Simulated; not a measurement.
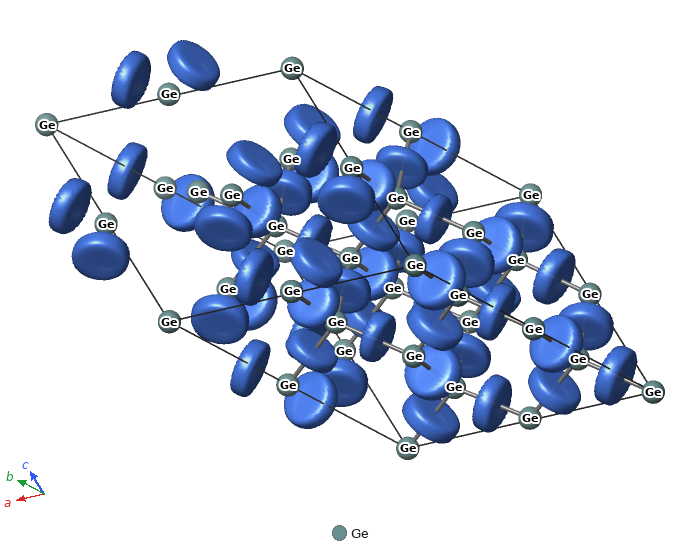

The picture shows: Ge (cell with a defect). Isosurface of the ELF at 0.55 (blue), seen at an oblique angle. Core shells and regions of very low density are left out. Sticks mark near contacts.

Level of theory: DFT PBE-D3(BJ), scalar-relativistic, plane waves, PAW.

Core electrons are frozen (PAW), and the valence fields are smoothed inside the atomic spheres.

Question: What do the ELF domains correspond to?

Answer: The ELF exceeds this value in 32 regions between bonded Ge–Ge atoms, counted in one cell of 17 atoms. Regions shared between cells count once.

Values along some short contacts:
Ge–Ge (2.40 Å): the ELF peaks at about 0.75 between the atoms. Ge–Ge (2.50 Å): the ELF reaches about 0.50 near the midpoint.

Question: Does the calculation make it a metal, or give it a gap?

Answer: It is gapless in this calculation (a metal or semimetal).

The PBE-D3(BJ) relaxation behind this (17 atoms in its input) took 28 s of wall time on 2 threads of Intel Xeon Platinum 8488C (Sapphire Rapids), with a peak memory of 1.1 GiB. The host was shared, and the program was a development build.
